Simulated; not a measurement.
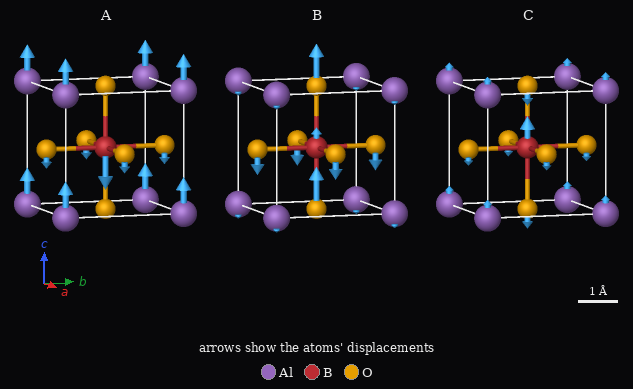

Three optical modes of crystalline AlBO$_{3}$ (a generated structure) at a fixed volume at the zone centre, in no order (one member of each degenerate set). Displacements are drawn as blue arrows; their common scale and sign are arbitrary. The picture is a ball-and-stick view of the cell of the calculation, seen slightly off an axis. Only the shorter bonds are drawn.

All numbers below come from an electronic-structure code, DFT PBEsol, scalar-relativistic, plane waves, PAW. Settings: plane-wave cutoff 420 eV; k-point mesh 12 × 12 × 12; occupations fermi dirac; smearing width 0.15 eV; no spin polarisation.

The frequencies depend somewhat on the k-mesh and the smearing.

**Order them from the lowest to the highest frequency (imaginary ones first).**

C (488i cm⁻¹), A (211i cm⁻¹), B (710 cm⁻¹). C, T₁u: All motion is along c; it stretches short B–O bonds (1.63 Å); the kinetic energy is shared as B 48 %, O 38 %, Al 14 %. A, T₁u: All motion is along c; it stretches short B–O bonds (1.63 Å); the kinetic energy is shared as Al 53 %, B 35 %, O 12 %. B, T₁u: All motion is along c; the kinetic energy is shared as O 94 %, B 5 %, Al 1 %. Not drawn: 1 imaginary level (467i cm⁻¹), so the structure is unstable. The crystal is metallic in this run.

Time and hardware: the PBEsol phonon run behind this took 2 min (wall time) on one thread of Intel Xeon at 2.5 GHz (Skylake/Cascade Lake), with a peak memory of 0.94 GiB. Launch command: `dft run input.yaml --threads 1 --pin off --max-ram 2560MiB --backend cpu --events-out ev --progress --plain --runs-dir out`. The host was shared, and the program was a development build.
